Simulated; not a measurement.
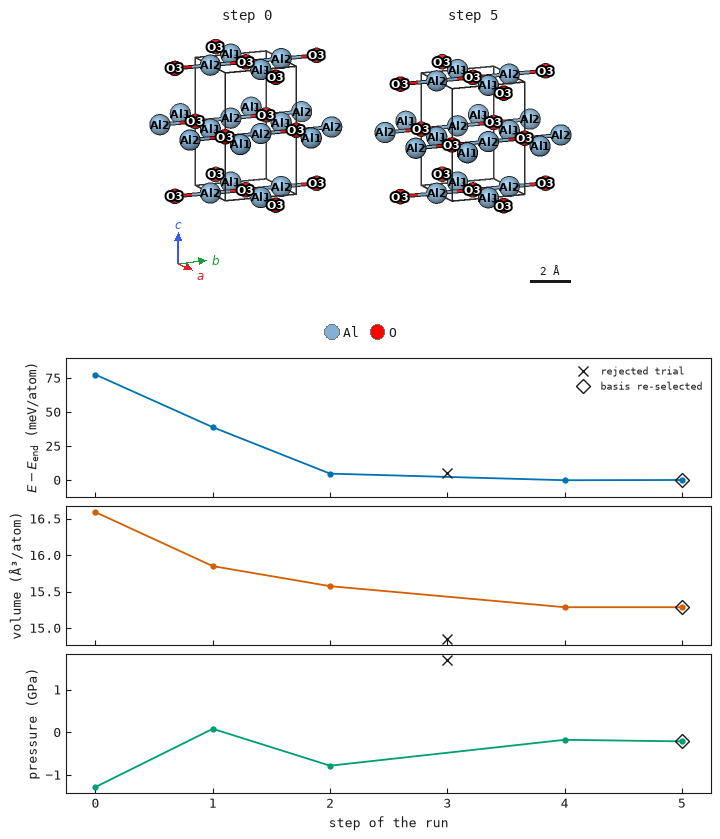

First and last geometry of a relaxation of crystalline Al2O (a generated structure, set up in I4/mmm) (coarse preliminary run), with the history of the run. The picture is a ball-and-stick view of the conventional cell (2 times the calculation's cell), seen slightly off an axis. Lengths and directions refer to the drawn axes.

Theory: DFT PBE, scalar-relativistic, plane waves, PAW.

Input
```yaml
crystal:
  lattice:
    - [-1.94061569, 1.94061569, 3.30376393]
    - [1.94061569, -1.94061569, 3.30376393]
    - [1.94061569, 1.94061569, -3.30376393]
  atoms:
    - { symbol: Al, position: [0.5, 0.0, 0.5] }
    - { symbol: Al, position: [0.0, 0.5, 0.5] }
    - { symbol: O, position: [0.5, 0.5, 0.0] }
basis:
  ecutwfc: 420
kpoints:
  mp_grid: { grid: [6, 6, 6] }
hamiltonian:
  xc: pbe
scf:
  occupations: { method: gaussian, width: 0.1 }
  lower_state_search: "off"
output:
  forces: true
  stress: true
  eigenvalues: true
relax:
  adjacent_minimum: "off"
  f_tol: 0.04
  max_steps: 70
  cell: { stress_tol: 0.4 }
```

Command:
```bash
dft run input.yaml --threads 1 --pin off --max-ram 2560MiB --backend cpu --events-out ev --progress --plain --runs-dir out
```

> Did the run converge, and what did it change?

It converged. After 3 accepted moves (5 points after the start) the energy has fallen by 77.4 meV per atom. All forces vanish by symmetry, so only the cell relaxes. The pressure goes from −1.29 to −0.21 GPa. The line search rejected the trial step at point 3 of the run, counted from 0. The SCF was repeated once at an unchanged geometry on a basis and grid sized afresh for the cell, which shifted the energy by 0.2 meV per atom at most. The atoms keep their places relative to the cell (all moves are under 0.005 Å). The drawn cell changes as follows: a = b 3.881 → 3.973 Å (+2.4 %), c 6.608 → 5.809 Å (−12.1 %); the volume changes by −7.9 %. Some distances before and after: Al1–O3 1.941 → 1.987 Å. The space group stays I4/mmm (No. 139).

Run time: the PBE cell relaxation behind this (3 atoms in its input) needed 7.3 s of wall time on one thread of Arm Neoverse V1, with a peak memory of 0.29 GiB. The host was shared, so the time is rough. The program was a development build.
